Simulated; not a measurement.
**LaHg₂: geometry relaxation (part 2 of 2)**

LaHg₂ (slab, 9 atoms in the cell); DFT PBE, scalar-relativistic, plane waves, PAW, no spin polarisation; cutoff 420 eV, 6×5×1 k-mesh, Gaussian smearing of 0.1 eV. The input holds or restrains some coordinates. It belongs to a series of runs on one base structure; here: clean slab, lower half held.

Geometry of the input (Å; fractional positions):
```
5.0935  0.0000  0.0000
-2.5468  5.6935  0.0000
0.0000  0.0000  23.5074
Hg 0.5001  0.0002  0.3616
La 0.8001  0.6003  0.3814
Hg 0.1002  0.2003  0.4011
Hg 0.3003  0.6005  0.4802
La 0.6003  0.2006  0.5000
Hg 0.9003  0.8006  0.5198
Hg 0.1004  0.2008  0.5989
La 0.4004  0.8008  0.6186
Hg 0.7004  0.4009  0.6384
```

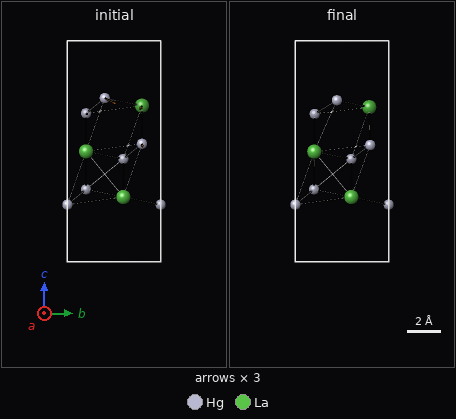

Fig. 1: Before (left) and after (right) the restrained relaxation, at one scale (ball-and-stick view of the cell of the calculation, with the vacuum cut short, along the a axis). The orange arrows give the displacements, magnified 3 times. The largest move is that of Hg9, 0.29 Å. By element the largest moves are Hg 0.29 Å, La 0.10 Å. The cell stays as it was. Among the contacts that change: La8–Hg9 3.448 → 3.740 Å, Hg4–La8 3.448 → 3.345 Å, Hg7–La8 3.448 → 3.356 Å, La2–Hg6 3.448 → 3.376 Å. Among the angles that change: La8–Hg9–La8 95.2° → 103.1°, Hg7–Hg9–La8 148.5° → 154.5°, Hg7–Hg9–La8 148.5° → 154.4°. Over 3 geometry steps the energy falls by 9.5 meV per atom. The largest force component left free by the constraints goes from 0.46 to 0.0096 eV/Å. (Atoms are counted from 1 in the order of the input.)

```
WARN: The output density's exchange-correlation potential varies sharply where the density is thin. Do not read a vacuum level from v_tot or v_xc, or from such a field of the output density. On a cell that repeats whose density bears no net charge and no dipole along the vacuum's axis use v_es (v_loc + v_h of the components); under efield.dipole_correction with no amplitude use v_es + v_field, which holds any external_charges[].barrier, or the levels of the report's work_function block, which leave it out; under a non-zero efield.amplitude the vacuum is tilted and has no level; on a cell that repeats and bears such a dipole with no correction it is tilted too, and efield.dipole_correction with no amplitude gives each side of its ramp a level where efield: is served; in a cell that repeats whose density bears a net charge (total_charge, or a fill off its count) it is curved and has none; of a slab under crystal.periodic whose density bears no net charge use v_es, which has a level on each side, short of where the two are joined; of another it falls or rises all the way out and has none; of a slab beside external_charges read slab_vacuum_level instead, which it has where they leave it neutral. The grid or the basis barely resolves most such structure, and the values can differ between equally converged runs; as a rule a tighter scf.convergence.dr2_threshold does not remove it. Where the density itself ripples (under the LDA too) a higher basis.ecutwfc lessens it. The files hold the spikes' plane waves up to the density's cutoff. Files: v_tot_of_output_density and the like, and their columns of v_z.tsv (output.write_potential); v_xc_of_output_density and the like, and their columns of v_comp_z.tsv (output.write_potential_components). Measured: with its Gaussian average of σ = 0.25 Å subtracted twice, the exchange-correlation potential is over 0.1 eV at 33 of the grid points where the equally averaged density (valence and model cores) is under 1e-3 e/Å³, and 0.191 eV at the most among them, at an averaged density of 1.3e-8 e/Å³. See output.write_potential in the manual, Limitations
SCF converged after 7 iterations
Free energy (F): -101633.167215 eV
Harris-Foulkes:  -101633.167215 eV  (|F-HF|=6.36e-9)
Internal energy: -101633.115464 eV  (E = F + TS)
E sigma→0 (E₀):  -101633.141339 eV
Entropy (-TS):   -0.051751 eV (-5.750 meV/atom)
Fermi energy:    2.910973 eV
Dipole field:    D = 0.001242 V/Å  (p = 0.004679 e·Å, saw-weighted, corrected)
Work function:   Φ+ = 3.3658 eV   Φ− = 3.3949 eV
Levels:          The Fermi level and band energies are counted from a zero that moves with the ramp; work functions are not
--- Per-component energies (eV) ---
  E_band       = -4218.908476
  E_kinetic    = 4194.277073
  E_local      = -143224.701504  (includes V_loc(G=0)·N_el)
  E_nonlocal   = 711.389068
  E_hartree    = 69476.213563
  E_xc         = -1741.511034
  E_vxc        = -2017.671949  (∫ρ·V_xc dr)
  E_paw        = -75911.672072  (= ΣΔE_a)
  E_vpaw       = -2834.628353  (= ΣTr[D̂ρ^β])
  E_aug_tail   = 0.005619  (compensation charges beyond the density's cutoff)
  E_efield     = 0.000003  (sawtooth field / dipole correction)
  E_vefield    = 0.007817  (∫n·V_field dr)
  E_ewald      = 44862.883818
  E_smearing   = -0.051751  (= −TS)
  E_closure    = -0.000000  (closes the sum)
  Σ components = -101633.167215   (vs F -101633.167215, Δ=0.00e0)
--- Forces (eV/Å), atoms counted from 1 ---
  atom   1  Hg     0.00824616    -0.45567937     0.03880098
  atom   2  La    -0.00883516     0.40130593     0.05212774
  atom   3  Hg     0.00551043    -0.08811064    -0.06168723
  atom   4  Hg    -0.00581237     0.13281905    -0.01938468
  atom   5  La     0.00001095     0.00728130    -0.00315264
  atom   6  Hg     0.00124073     0.00214947    -0.00959608
  atom   7  Hg     0.00070068    -0.00274120    -0.00038085
  atom   8  La     0.00130851     0.00106581     0.00126207
  atom   9  Hg    -0.00237130     0.00188851     0.00197777
  max |Σ_I F_I| component: 3.29e-5 eV/Å
--- Band table (eV; the first three rows and the last of 16) ---
  k-point 0: bands = ["-112.3903", "-112.3692", "-112.3134", "-112.2645", "-112.1881", "-112.1708", "-60.8272", "-60.8224", "-60.7985", "-60.7940", "-60.7738", "-60.7728", "-60.7485", "-60.7367", "-60.7193", "-60.6950", "-60.6929", "-60.6723", "-60.6212", "-60.6159", "-60.6131", "-60.6012", "-60.5897", "-60.5844", "-30.6471", "-30.5576", "-30.2049", "-14.5767", "-14.3913", "-14.3222", "-14.2729", "-14.2621", "-14.2007", "-13.9677", "-13.9358", "-13.7293", "-5.1224", "-4.9649", "-4.8325", "-4.7758", "-4.7023", "-4.6658", "-4.6143", "-4.5758", "-4.5327", "-4.5167", "-4.4293", "-4.4167", "-4.3997", "-4.2956", "-4.2105", "-4.1436", "-4.1017", "-4.0854", "-4.0561", "-3.9845", "-3.9743", "-3.8516", "-3.8103", "-3.7871", "-3.7574", "-3.7471", "-3.7231", "-3.6711", "-3.5844", "-3.5658", "-3.4699", "-3.0095", "-1.8899", "0.2191", "0.3419", "1.3339", "1.7804", "2.1536", "2.1687", "2.5041", "2.7249", "2.8608", "3.3015", "3.3508", "3.4715", "3.8549", "3.9631", "4.0005", "4.0177", "4.0435", "4.0444", "4.0679", "4.0886", "4.1048", "4.1168", "4.1448"]
  k-point 1: bands = ["-112.3903", "-112.3692", "-112.3134", "-112.2645", "-112.1881", "-112.1708", "-60.8272", "-60.8224", "-60.7985", "-60.7940", "-60.7738", "-60.7728", "-60.7485", "-60.7367", "-60.7193", "-60.6950", "-60.6929", "-60.6723", "-60.6212", "-60.6159", "-60.6131", "-60.6012", "-60.5897", "-60.5844", "-30.6469", "-30.5574", "-30.2048", "-14.5844", "-14.3890", "-14.3312", "-14.2723", "-14.2707", "-14.2005", "-13.9645", "-13.9330", "-13.7297", "-5.0539", "-4.9710", "-4.8380", "-4.7563", "-4.6881", "-4.6814", "-4.6280", "-4.5891", "-4.5655", "-4.4872", "-4.4300", "-4.4011", "-4.3217", "-4.2922", "-4.2545", "-4.1602", "-4.0913", "-4.0795", "-4.0429", "-4.0266", "-3.9316", "-3.8427", "-3.8080", "-3.7816", "-3.7586", "-3.7349", "-3.7054", "-3.6676", "-3.6312", "-3.5934", "-3.4760", "-2.8094", "-1.8800", "-0.7349", "0.5436", "1.6494", "2.0047", "2.0539", "2.3512", "2.7545", "2.8001", "2.9072", "3.2832", "3.4461", "3.7920", "3.8500", "3.9576", "3.9986", "4.0092", "4.0356", "4.0457", "4.0669", "4.0985", "4.1213", "4.1303", "4.1465"]
  k-point 2: bands = ["-112.3903", "-112.3692", "-112.3134", "-112.2645", "-112.1881", "-112.1708", "-60.8272", "-60.8224", "-60.7986", "-60.7940", "-60.7738", "-60.7728", "-60.7485", "-60.7367", "-60.7193", "-60.6950", "-60.6929", "-60.6723", "-60.6212", "-60.6159", "-60.6131", "-60.6012", "-60.5897", "-60.5844", "-30.6465", "-30.5570", "-30.2048", "-14.5969", "-14.3848", "-14.3472", "-14.2828", "-14.2713", "-14.2001", "-13.9606", "-13.9284", "-13.7299", "-5.0134", "-4.9394", "-4.8372", "-4.7339", "-4.7325", "-4.6700", "-4.6544", "-4.6214", "-4.5665", "-4.4789", "-4.4435", "-4.3743", "-4.3591", "-4.3024", "-4.2613", "-4.1049", "-4.0944", "-4.0757", "-4.0215", "-3.9896", "-3.8868", "-3.8462", "-3.8328", "-3.8000", "-3.7512", "-3.7501", "-3.7203", "-3.6454", "-3.6116", "-3.4720", "-3.2765", "-2.4491", "-2.1985", "-1.3379", "0.1233", "1.1306", "2.3540", "2.4573", "2.7789", "2.8158", "2.9718", "3.4341", "3.5305", "3.6761", "3.7759", "3.9370", "3.9452", "3.9809", "4.0033", "4.0549", "4.0553", "4.0730", "4.0745", "4.1487", "4.1531", "4.1788"]
  k-point 15: bands = ["-112.3903", "-112.3693", "-112.3134", "-112.2645", "-112.1881", "-112.1708", "-60.8272", "-60.8205", "-60.7961", "-60.7889", "-60.7838", "-60.7724", "-60.7468", "-60.7369", "-60.7202", "-60.6935", "-60.6927", "-60.6734", "-60.6227", "-60.6154", "-60.6124", "-60.6008", "-60.5892", "-60.5860", "-30.6456", "-30.5560", "-30.2036", "-14.5753", "-14.3809", "-14.3343", "-14.3135", "-14.2659", "-14.2480", "-13.9804", "-13.9590", "-13.7269", "-5.0960", "-5.0489", "-4.8706", "-4.7868", "-4.7722", "-4.7313", "-4.7137", "-4.6890", "-4.6558", "-4.5581", "-4.3981", "-4.3430", "-4.3019", "-4.2701", "-4.2140", "-4.1329", "-4.0670", "-3.9765", "-3.9597", "-3.9343", "-3.8313", "-3.8140", "-3.7711", "-3.7465", "-3.6760", "-3.6557", "-3.5918", "-3.4897", "-3.3992", "-3.3499", "-2.4221", "-2.0721", "-1.7088", "-1.4008", "-1.1776", "-0.4684", "1.8822", "2.0325", "2.5145", "2.7202", "2.9984", "3.0696", "3.3218", "3.7280", "3.8010", "3.9480", "3.9888", "4.0227", "4.0295", "4.0508", "4.0654", "4.0894", "4.1076", "4.1231", "4.1396", "4.1817"]
--- Relaxed structure (4 steps of the walk, 4 accepted, 0 SCFs on fresh bases) ---
  F+E_penalty+E_count = -101633.16721483 eV   max|allowed force component| = 9.596e-3 eV/Å
  atoms:
    - { symbol: Hg, position: [0.5001147844, 0.00022956880000000006, 0.3615880961] }
    - { symbol: La, position: [0.8001377413, 0.6002754826000001, 0.3813612252] }
    - { symbol: Hg, position: [0.10016069815000002, 0.20032139630000004, 0.4011343543] }
    - { symbol: Hg, position: [0.30025252565, 0.6005050513, 0.4802268709] }
    - { symbol: La, position: [0.6008313059011443, 0.20286005585655154, 0.4992219620606872] }
    - { symbol: Hg, position: [0.900886394794732, 0.8025278181458442, 0.5163410154300413] }
    - { symbol: Hg, position: [0.10163123594624997, 0.20745641534598128, 0.597233413254701] }
    - { symbol: La, position: [0.3952509087283085, 0.7925438412519302, 0.6146946045671638] }
    - { symbol: Hg, position: [0.7205878173445986, 0.44524683427110584, 0.6326958027087186] }
```

## Trajectory as extended XYZ (Å, eV, eV/Å), 4 frames, from step=1 to step=4
```
9
Lattice="5.0935 0.0000 0.0000 -2.5468 5.6935 0.0000 0.0000 0.0000 23.5074" Properties=species:S:1:pos:R:3:forces:R:3 step=1 energy=-101633.08181
Hg    2.5468    0.0013    8.5000    0.0067  -0.4557   0.0486
La    2.5468    3.4176    8.9648   -0.0073   0.4316   0.1295
Hg    0.0000    1.1405    9.4296    0.0059  -0.0895  -0.0380
Hg    0.0000    3.4189   11.2889   -0.0013   0.1845   0.1112
La    2.5468    1.1418   11.7537    0.0000   0.0000   0.0000
Hg    2.5468    4.5582   12.2185    0.0013  -0.1845  -0.1112
Hg    0.0000    1.1431   14.0778   -0.0059   0.0895   0.0380
La    0.0000    4.5595   14.5426    0.0073  -0.4316  -0.1295
Hg    2.5468    2.2823   15.0074   -0.0067   0.4557  -0.0487
9
Lattice="5.0935 0.0000 0.0000 -2.5468 5.6935 0.0000 0.0000 0.0000 23.5074" Properties=species:S:1:pos:R:3:forces:R:3 step=2 energy=-101633.15691
Hg    2.5468    0.0013    8.5000    0.0078  -0.4593   0.0353
La    2.5468    3.4176    8.9648   -0.0088   0.4032   0.0508
Hg    0.0000    1.1405    9.4296    0.0063  -0.0847  -0.0585
Hg    0.0000    3.4189   11.2889    0.0006   0.0928  -0.0304
La    2.5455    1.1368   11.7317    0.0001  -0.0062   0.0141
Hg    2.5465    4.5307   12.1553   -0.0024   0.0478   0.0262
Hg   -0.0048    1.1643   14.0450   -0.0040  -0.0363  -0.0266
La   -0.0009    4.5081   14.4502    0.0034  -0.1279   0.0233
Hg    2.5415    2.4306   14.9188   -0.0030   0.1703  -0.0346
9
Lattice="5.0935 0.0000 0.0000 -2.5468 5.6935 0.0000 0.0000 0.0000 23.5074" Properties=species:S:1:pos:R:3:forces:R:3 step=3 energy=-101633.16663
Hg    2.5468    0.0013    8.5000    0.0081  -0.4567   0.0395
La    2.5468    3.4176    8.9648   -0.0087   0.4015   0.0611
Hg    0.0000    1.1405    9.4296    0.0058  -0.0853  -0.0609
Hg    0.0000    3.4189   11.2889   -0.0057   0.1227  -0.0261
La    2.5439    1.1469   11.7359   -0.0003   0.0274  -0.0066
Hg    2.5448    4.5678   12.1447    0.0030  -0.0157  -0.0294
Hg   -0.0104    1.1805   14.0375   -0.0009  -0.0032   0.0058
La   -0.0033    4.5004   14.4490   -0.0058   0.0358   0.0094
Hg    2.5359    2.5403   14.8701    0.0046  -0.0267   0.0073
9
Lattice="5.0935 0.0000 0.0000 -2.5468 5.6935 0.0000 0.0000 0.0000 23.5074" Properties=species:S:1:pos:R:3:forces:R:3 step=4 energy=-101633.16721
Hg    2.5468    0.0013    8.5000    0.0082  -0.4557   0.0388
La    2.5468    3.4176    8.9648   -0.0088   0.4013   0.0521
Hg    0.0000    1.1405    9.4296    0.0055  -0.0881  -0.0617
Hg    0.0000    3.4189   11.2889   -0.0058   0.1328  -0.0194
La    2.5437    1.1550   11.7354    0.0000   0.0073  -0.0032
Hg    2.5449    4.5692   12.1378    0.0012   0.0021  -0.0096
Hg   -0.0107    1.1811   14.0394    0.0007  -0.0027  -0.0004
La   -0.0052    4.5123   14.4499    0.0013   0.0011   0.0013
Hg    2.5364    2.5350   14.8730   -0.0024   0.0019   0.0020
```

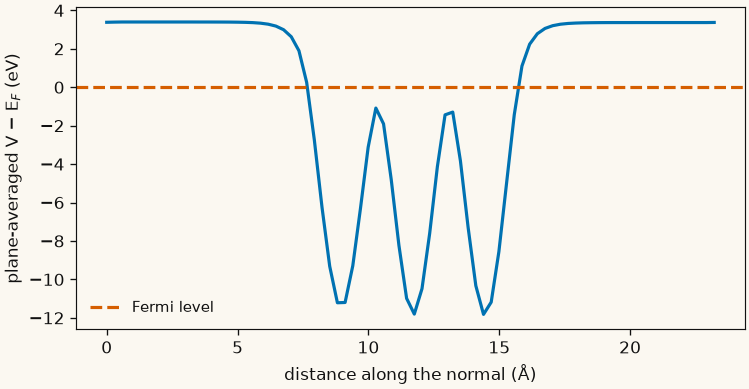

Fig. 2: Plane average of the electrostatic potential energy of an electron across the cell, from the Fermi level. The vacuum level lies 3.37 eV above the Fermi level on the upper side and 3.39 eV on the lower.

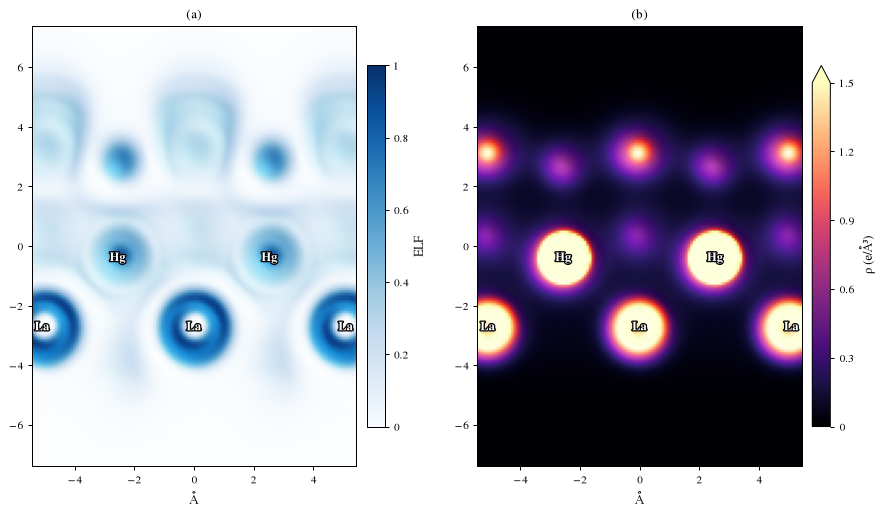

Fig. 3: (a) ELF; (b) valence charge density (pseudo) on the (010) plane of the calculation cell, a cut from vacuum to vacuum. Atoms in the plane: La and Hg. La–Hg (3.45 Å): ρ at the midpoint is about 0.13 e/Å³; the ELF is about 0.20 at the midpoint (no localised pair between them). The density dies away to nearly zero in the vacuum. The strong features right at La and Hg lie inside the PAW spheres (semicore, d or f shells) and say nothing about bonding. In a PAW calculation such maps are meaningful between the atoms, not at the nuclei.

Timing: the PBE relaxation behind this (9 atoms in its input) needed 2.8 min (wall time) on 4 threads of Arm Neoverse V1, with a peak memory of 1.9 GiB. Command: `dft run input.yaml --threads 4 --pin off --max-ram 10240MiB --backend cpu --events-out ev --progress --plain --runs-dir out`. The host was shared, so the time is rough. The program was a development build.
